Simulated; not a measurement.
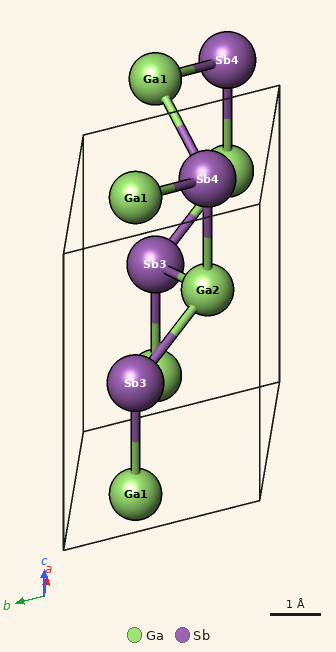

Reference structure: solid GaSb (built on the wurtzite type) at its r2SCAN-relaxed geometry. Style: ball-and-stick. Shown: the cell of the calculation, repeated 2 × 1 × 1 with one cell outlined, from a free direction.

Level of theory: DFT, PBE, plane waves, PAW. Set-up: plane-wave cutoff 420 eV; k-point mesh 12 × 12 × 4; occupations fermi dirac; smearing width 0.02 eV; no spin polarisation.

The variant: The cell is strained by −1.3 % along c and +4.0 % across it (volume +6.8 %). The atoms and the free axis were relaxed with r2SCAN under that strain, and this is a single point on that geometry.

The input:
```yaml
crystal:
  lattice:
    - [4.4965843719, 0.0, 0.0]
    - [-2.248292186, 3.8941562963, 0.0]
    - [0.0, 0.0, 7.0274441663]
  atoms:
    - { symbol: Ga, position: [0.3333333333, 0.6666666667, -0.0030067965] }
    - { symbol: Ga, position: [0.6666666667, 0.3333333333, 0.4969932035] }
    - { symbol: Sb, position: [0.3333333333, 0.6666666667, 0.3780067965] }
    - { symbol: Sb, position: [0.6666666667, 0.3333333333, 0.8780067965] }
kpoints:
  mp_grid: { grid: [12, 12, 4] }
  band_path:
    path:
      - [0.0, 0.0, 0.0]
      - [0.5, 0.0, 0.0]
      - [0.3333333333, 0.3333333333, 0.0]
      - [0.0, 0.0, 0.5]
      - [0.5, 0.0, 0.5]
      - [0.3333333333, 0.3333333333, 0.5]
      - [0.0, 0.0, 0.222005]
    npoints: 1
hamiltonian:
  xc: pbe
scf:
  occupations: { method: fermi_dirac, width: 0.02 }
  n_extra_bands: 5
output:
  forces: true
  stress: true
  eigenvalues: true
```

Launched with:
```bash
dft run input.yaml --threads 2 --pin off --max-ram 2211MiB --backend cpu --events-out ev --progress --plain --runs-dir out
```

### Predict the response.

The energy rises by 9.6 meV per atom. Pressure: 1.9 GPa before, −1.0 GPa after. The principal stresses (compression positive) are 1.7 GPa along c and −2.3 GPa across it. The largest forces, 0.038 eV/Å, act on Ga1, Ga2, Sb3 and Sb4. Among the bonded contacts that change: Ga–Sb 2.655 → 2.678 to 2.727 Å. The space group stays P6_3mc (No. 186).

Drawn alike, the variant:

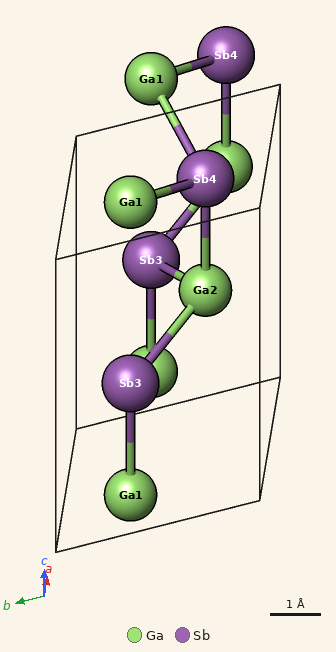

Cost: of two timed runs behind this (PBE single point; inputs of 4 atoms), the shorter took 8 s of wall time and the longer 9 s, on 2 threads (processor not recorded). The program was a development build.
